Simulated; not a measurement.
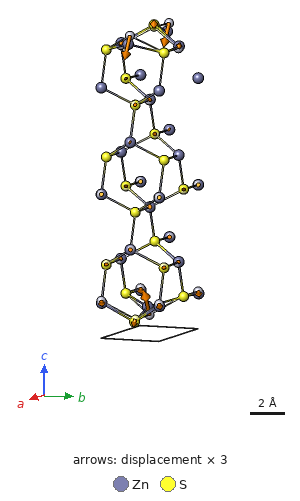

This is a relaxation of a slab of composition Zn12S12. The starting structure is drawn faded, the final one solid; orange arrows show the displacements, magnified 3 times.

The picture is a ball-and-stick view of the cell of the calculation, outlined in the plane, without the vacuum (origin shifted), seen slightly off an axis.

All numbers below come from an electronic-structure code, DFT, PBEsol, PAW, plane waves.

Input
```yaml
crystal:
  lattice:
    - [0.000000, 0.000000, 6.207643]
    - [3.782247, 0.000000, 0.000000]
    - [0.000000, 30.469453, 0.000000]
  atoms:
    - { symbol: Zn, position: [0.997255, 0.998323, 0.250358] }
    - { symbol: Zn, position: [0.000330, 0.507032, 0.356743] }
    - { symbol: Zn, position: [0.004700, 0.998404, 0.464707] }
    - { symbol: Zn, position: [0.997914, 0.491482, 0.572059] }
    - { symbol: Zn, position: [0.996376, 0.000224, 0.678611] }
    - { symbol: Zn, position: [0.998977, 0.496058, 0.785168] }
    - { symbol: Zn, position: [0.498376, 0.494975, 0.212967] }
    - { symbol: Zn, position: [0.503159, 0.993085, 0.320475] }
    - { symbol: Zn, position: [0.504651, 0.499034, 0.429293] }
    - { symbol: Zn, position: [0.499072, 0.997058, 0.536253] }
    - { symbol: Zn, position: [0.500292, 0.494482, 0.642902] }
    - { symbol: Zn, position: [0.497815, 0.996751, 0.750433] }
    - { symbol: S, position: [0.370889, 0.993690, 0.250564] }
    - { symbol: S, position: [0.367131, 0.492894, 0.356181] }
    - { symbol: S, position: [0.373630, 0.002473, 0.463260] }
    - { symbol: S, position: [0.374491, 0.509607, 0.571875] }
    - { symbol: S, position: [0.371710, 0.007744, 0.679219] }
    - { symbol: S, position: [0.371319, 0.487092, 0.786294] }
    - { symbol: S, position: [0.876498, 0.506711, 0.214015] }
    - { symbol: S, position: [0.876770, 0.000512, 0.321852] }
    - { symbol: S, position: [0.872512, 0.503783, 0.427391] }
    - { symbol: S, position: [0.869239, 0.994079, 0.536142] }
    - { symbol: S, position: [0.874562, 0.494524, 0.644026] }
    - { symbol: S, position: [0.872012, 0.001051, 0.751811] }
kpoints:
  mp_grid: { grid: [4, 6, 1] }
hamiltonian:
  xc: pbesol
scf:
  occupations: { method: fermi_dirac, width: 0.01 }
relax:
  f_tol: 0.03
  max_steps: 80
  escape_saddle: false
  adjacent_minimum: "off"
output:
  forces: true
  eigenvalues: true
  populations: true
```

Command:
```bash
dft run in.yaml --threads 8 --pin off --max-ram 118750MiB --runs-dir r --events-out ev --progress --plain --backend cuda --devices 0, --max-vram 170GiB
```

Which element moves most?

Zinc: up to 0.63 Å, against 0.20 Å for sulfur.

Describe the change and its energy.

Over 5 geometry steps the energy falls by 1.199 eV per cell of the calculation. The largest force component goes from 1.4 to 0.014 eV/Å. Zn7 moves most relative to the structure's centre: 0.63 Å at 31° to the normal (+c side). By element the largest moves are Zn 0.63 Å, S 0.20 Å. The lattice vectors keep their values. Among the contacts that change: Zn7–S19 2.348 → 2.195 Å, Zn6–S18 2.312 → 2.195 Å, Zn7–S13 2.352 → 2.276 Å, Zn8–S13 2.283 → 2.351 Å. Among the angles between lasting bonds that change: Zn7–S13–Zn8 109.5° → 94.2°, Zn7–S13–Zn8 109.5° → 94.2°, S13–Zn7–S19 108.4° → 123.3°.

The run behind this (24 atoms in its input, 3 SCF iterations) took 4.8 s of wall time on one NVIDIA GB200 GPU, with 8 threads of Arm Neoverse V2. The host was shared with other jobs. The program was a development build.
